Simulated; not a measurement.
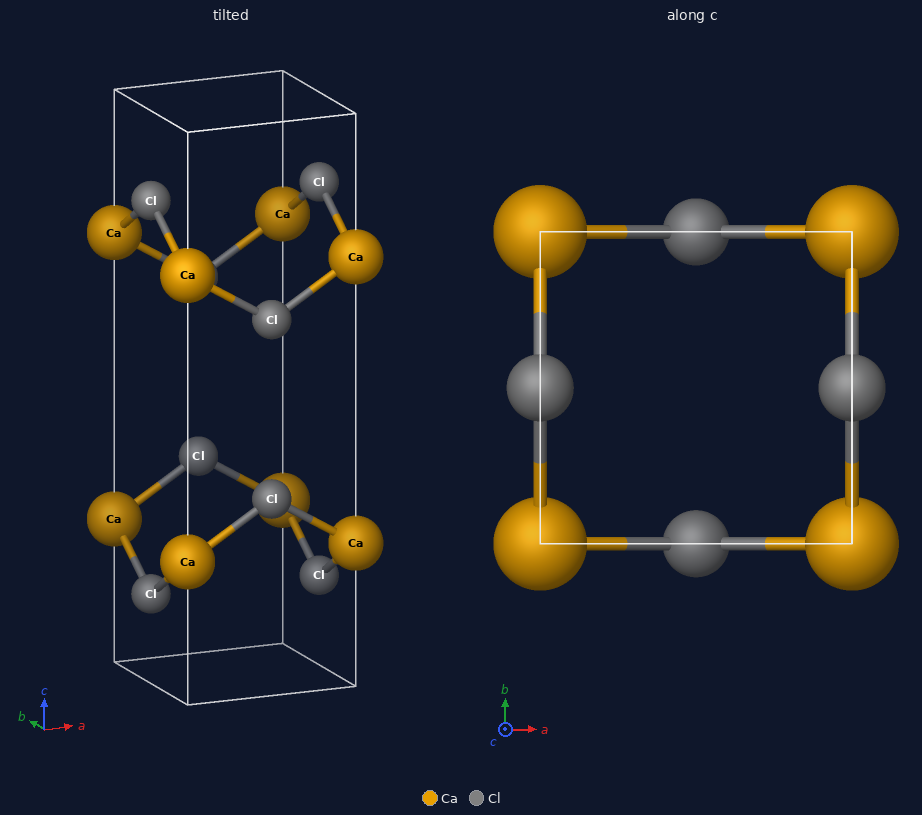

The image is a ball-and-stick drawing of a crystal, viewed slightly off an axis and along the c axis. The conventional unit cell is outlined; an atom on or near a face, edge or corner is repeated at each equivalent position. Cell: a = 4.50 Å, b = 4.50 Å, c = 14.54 Å, α = 90.00°, β = 90.00°, γ = 90.00°.

The initial geometry was a structure type filled with these elements by a generator (whether the compound takes this form wasn't checked). Earlier steps of the study may have refined or changed the cell and positions. It went into a calculation with the program.

Question: Describe the arrangement of the atoms.

Answer: Its composition is CaCl2. It belongs to space group P4_2/mmc (No. 131) and has a primitive tetragonal lattice. It has 6 atoms to the cell (2 Ca, 4 Cl). Ca bonds to four Cl in a distorted tetrahedral arrangement at about 2.6 Å. Cl is linked to two Ca in a bent arrangement at about 2.6 Å. The contacts within bonding distance build CaCl2 layers parallel to (001).

Computational set-up: DFT PBE, scalar-relativistic, plane waves, PAW, a 420 eV plane-wave basis, Brillouin-zone sampling on a 6×6×2 mesh, Gaussian smearing of 0.02 eV, no spin polarisation.

Question: What does the calculation say: metal or gapped?

Answer: An insulator at this level, with a gap of 5.30 eV, indirect.

Question: State the Bader charges by element.

Answer: Ca +1.56 e; Cl -0.78 e.

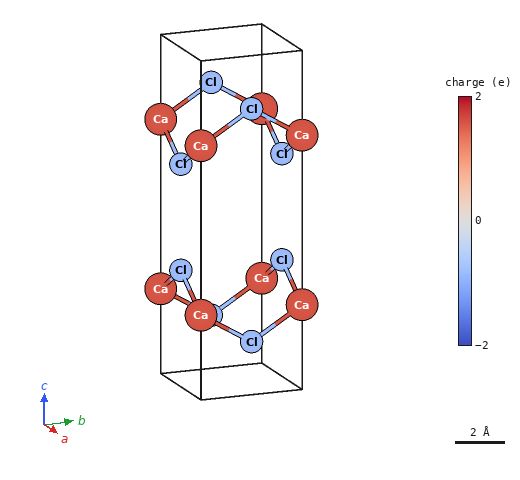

The atoms coloured by those charges. The run's cell of 6 atoms is drawn.

Question: Is the structure in equilibrium?

Answer: Yes. All forces vanish to within 0.01 eV/Å. The pressure is 0.0 GPa, close to zero.

Cost: the PBE single point behind this (6 atoms in its input) needed 85 s (wall time) on one thread of Arm Neoverse V2, with a peak memory of 1 GiB. Launch command: `dft run input.yaml --threads 1 --pin off --max-ram 2048MiB --backend cpu --events-out ev --progress --plain --runs-dir out`. The host was shared, so the time is rough. The program was a development build.
